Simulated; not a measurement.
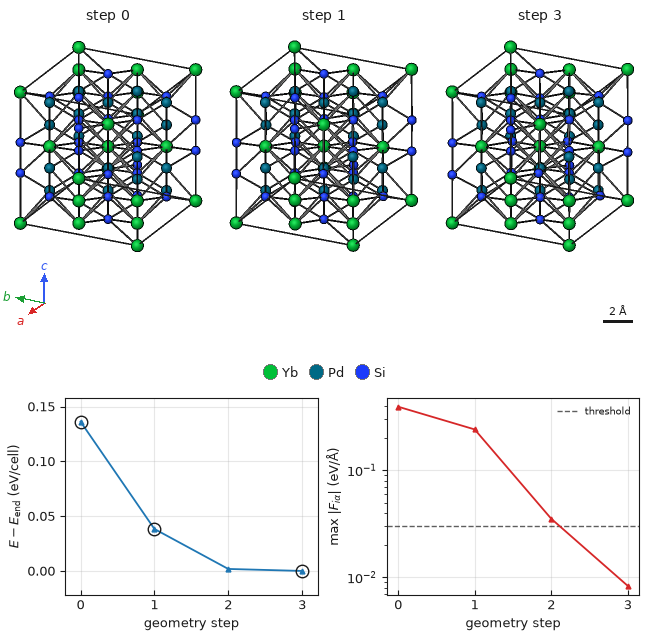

Frames of a relaxation of a defect cell of composition Yb₅Si₁₀Pd₉, marked on the history of the run. Style: ball-and-stick. Shown: the conventional cell (2 times the calculation's cell), from a free direction. Lengths and directions refer to the drawn axes.

All numbers below come from DFT PBEsol, scalar-relativistic, plane waves, PAW.

Input file:
```yaml
crystal:
  lattice:
    - [-6.1327571875, -2.0442523958, 4.9634333043]
    - [-2.0442523958, 6.1327571875, -4.9634333043]
    - [2.0442523958, -6.1327571875, -4.9634333043]
  atoms:
    - { symbol: Yb, position: [0.8, 0.2, 0.6] }
    - { symbol: Yb, position: [0.4, 0.6, 0.8] }
    - { symbol: Yb, position: [0.6, 0.4, 0.2] }
    - { symbol: Yb, position: [0.2, 0.8, 0.4] }
    - { symbol: Yb, position: [1.0, 1.0, 1.0] }
    - { symbol: Pd, position: [0.3, 0.45, 0.35] }
    - { symbol: Pd, position: [0.5, 0.25, 0.75] }
    - { symbol: Pd, position: [0.1, 0.65, 0.95] }
    - { symbol: Pd, position: [0.9, 0.85, 0.55] }
    - { symbol: Pd, position: [0.5, 0.75, 0.25] }
    - { symbol: Pd, position: [0.1, 0.15, 0.45] }
    - { symbol: Pd, position: [0.3, 0.95, 0.85] }
    - { symbol: Pd, position: [0.9, 0.35, 0.05] }
    - { symbol: Pd, position: [0.7, 0.55, 0.65] }
    - { symbol: Si, position: [0.4, 0.2168360164, 0.4168360164] }
    - { symbol: Si, position: [1.0, 0.6168360164, 0.6168360164] }
    - { symbol: Si, position: [0.2, 0.4168360164, 0.0168360164] }
    - { symbol: Si, position: [0.8, 0.8168360164, 0.2168360164] }
    - { symbol: Si, position: [0.6, 0.0168360164, 0.8168360164] }
    - { symbol: Si, position: [0.4, 0.9831639836, 0.1831639836] }
    - { symbol: Si, position: [0.0, 0.3831639836, 0.3831639836] }
    - { symbol: Si, position: [0.2, 0.1831639836, 0.7831639836] }
    - { symbol: Si, position: [0.8, 0.5831639836, 0.9831639836] }
    - { symbol: Si, position: [0.6, 0.7831639836, 0.5831639836] }
basis:
  ecutwfc: 420
  xc_grid: 2
kpoints:
  mp_grid: { grid: [3, 3, 3], shift: [0.0, 0.0, 0.0] }
hamiltonian:
  xc: pbesol
scf:
  occupations: { method: gaussian, width: 0.05 }
output:
  forces: true
  stress: false
  eigenvalues: true
relax:
  adjacent_minimum: "off"
  f_tol: 0.03
  max_steps: 40
```

Launched with:
```bash
dft run input.yaml --threads 8 --pin off --max-ram 14336MiB --backend cpu --events-out ev --progress --plain --runs-dir out
```

**What happens along the run?**

The energy falls by 0.136 eV per cell of the calculation in 3 geometry steps. The largest force component goes from 0.39 to 0.0083 eV/Å. The largest moves, 0.13 Å, are those of Si18, Si19, Si20 and Si21. Si21 goes along [3 −1 −2]. Largest moves by element: Si 0.13 Å, Yb 0.03 Å, Pd 0.03 Å. The cell stays as it was. Near-neighbour distances that change, for instance: Yb1–Si18 3.804 → 3.696 Å, Yb1–Si19 3.115 → 3.222 Å, Yb1–Si23 3.804 → 3.864 Å, Yb1–Si20 3.115 → 3.061 Å. The run took 50 s on 8 threads of Arm Neoverse V1, with other jobs on the host, peak memory 2.4 GiB. From step 0 to 1: Si atoms move most (0.06 Å), energy −97.9 meV per cell of the calculation. From step 1 to 3: Si atoms move most (0.07 Å), energy −38.3 meV per cell of the calculation.

| step | E − E(0), meV/atom | largest force component, eV/Å |
| --- | --- | --- |
| 0 | 0.00 | 0.3937 |
| 1 | -4.08 | 0.2415 |
| 2 | -5.60 | 0.0354 |
| 3 | -5.68 | 0.0083 |

Limits of the set-up: the periodic images lie only 8.2 Å apart, so the values are limited by the cell's size; 4f states are treated without a Hubbard U.
